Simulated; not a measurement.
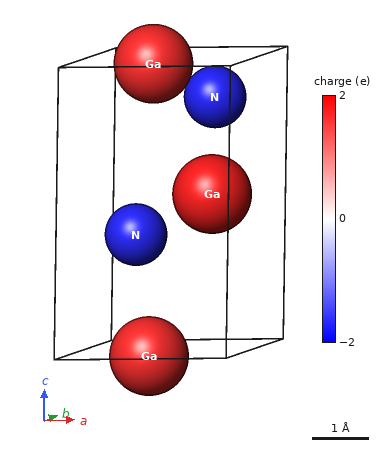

Crystal structure, spheres-only style, seen slightly off an axis. Thin lines show the cell (the run's own, in a reduced setting), with boundary atoms drawn in all their periodic places. The atoms of this GaN cell are coloured by their Bader charge.

Method: DFT, PAW plane waves, r2SCAN; plane-wave cutoff 500 eV, k-points about 0.38 Å⁻¹ apart, Fermi-Dirac smearing of 0.1 eV, no spin polarisation. The pressure of the cell is 20 GPa.

> Which way does the charge move?

Most positive: Ga; most negative: N. Charges: about Ga +1.6 to +1.7 e; N -1.6 e.

Note that this is a generated cell, made by putting these elements into a known structure type (the compound may or may not exist in this form), with the atoms shaken, and that it hasn't been relaxed. It went into a calculation with the program.

At this level of theory the cell isn't at rest (compressed, at 20 GPa and force components up to 9.1 eV/Å), so its distances can differ from those at equilibrium, the more so the softer the solid.

The run behind this (4 atoms in its input) took 86 s on one thread (processor not recorded). The program was a development build.
